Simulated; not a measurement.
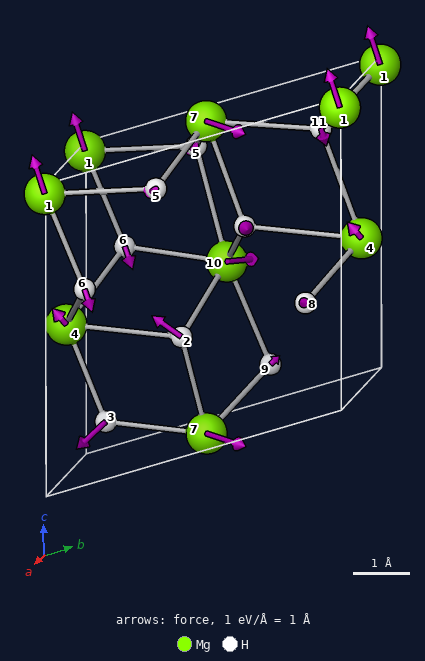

Starting geometry of a crystal of MgH$_{2}$ (built on the CaF2-225 type type) with the computed forces as purple arrows. Style: ball-and-stick. Shown: the cell of the calculation, reduced to other axes, slightly off an axis. Lengths and directions refer to the drawn axes.

Case: shaken.

Level of theory: DFT, PBEsol, plane waves, PAW.

Input
```yaml
crystal:
  lattice:
    - [-0.0401065451, 4.7141881534, 4.6872477332]
    - [2.3678204903, -0.0224331041, 2.3460036982]
    - [4.7338275537, 4.7171343897, -0.0430527814]
  atoms:
    - { symbol: Mg, position: [-0.0022091595, 0.024592957, -0.0292321102] }
    - { symbol: H, position: [0.3964315196, 0.7283276177, 0.3381205961] }
    - { symbol: H, position: [0.1316970906, 0.2514587998, 0.13275495] }
    - { symbol: Mg, position: [-0.0026151409, 0.0516505136, 0.4791182358] }
    - { symbol: H, position: [0.3745805015, 0.7341976655, 0.8833953062] }
    - { symbol: H, position: [0.1310944726, 0.2414792441, 0.6276183606] }
    - { symbol: Mg, position: [0.4710064337, 0.0643306197, -0.001386892] }
    - { symbol: H, position: [0.8739885765, 0.7902541865, 0.3733423428] }
    - { symbol: H, position: [0.6266995755, 0.237489745, 0.1157251204] }
    - { symbol: Mg, position: [0.4846938631, -0.0353409708, 0.4897915361] }
    - { symbol: H, position: [0.8674025081, 0.7381144744, 0.8722261417] }
    - { symbol: H, position: [0.6014684534, 0.298972409, 0.6271614136] }
kpoints:
  mp_grid: { grid: [6, 6, 6] }
hamiltonian:
  xc: pbesol
scf:
  occupations: { method: fermi_dirac, width: 0.05 }
relax:
  f_tol: 0.01
  cell: {}
  max_steps: 120
output:
  write_density: true
  write_potential: true
  elf: true
  volumetric_format: npy
```

### What follows when this structure is relaxed?

It isn't relaxed: the largest force vector, on Mg7, is 1.09 eV/Å. The final displacements follow the starting forces only in part (cosine between the two patterns 0.45). The largest move relative to the cell is that of H3, 0.51 Å roughly along [0 −1 −1]. By element the largest moves are H 0.51 Å, Mg 0.22 Å. Cell: a 3.333 → 3.318 Å (−0.5 %), b 5.806 → 6.090 Å (+4.9 %), c 5.811 → 6.090 Å (+4.8 %), α 70.7° → 66.0°, β 89.7° → 90.0°, γ 89.1° → 90.0°. Volume +5.9 %. Some distances before and after: H3–Mg7 1.864 → 2.340 Å, H3–Mg4 1.903 → 2.338 Å, Mg10–H12 2.289 → 1.889 Å, H2–Mg10 1.954 → 2.344 Å. Among the angles between lasting bonds that change: H2–Mg7–H11 101.0° → 122.8°, H2–Mg7–H5 119.6° → 103.3°, Mg4–H11–Mg7 108.0° → 122.8°. The space group (tolerance 0.01 Å) goes from P1 (No. 1) to P4_2/nmc (No. 137). The energy falls by 88.2 meV per atom in 7 accepted moves (9 points after the start). The largest force component goes from 0.98 to 0.0044 eV/Å. Pressure: 1.45 GPa at the start and −0.03 GPa at the end. The SCF was repeated twice at an unchanged geometry on a basis and grid sized afresh for the cell, which shifted the energy by 0.6 meV per atom at most.

The PBEsol relaxation behind this (12 atoms in its input) took 55 s of wall time on one NVIDIA H100 GPU, with 2 threads of AMD EPYC 7R13 (Zen 3). The host was shared with other jobs. The program was a development build.
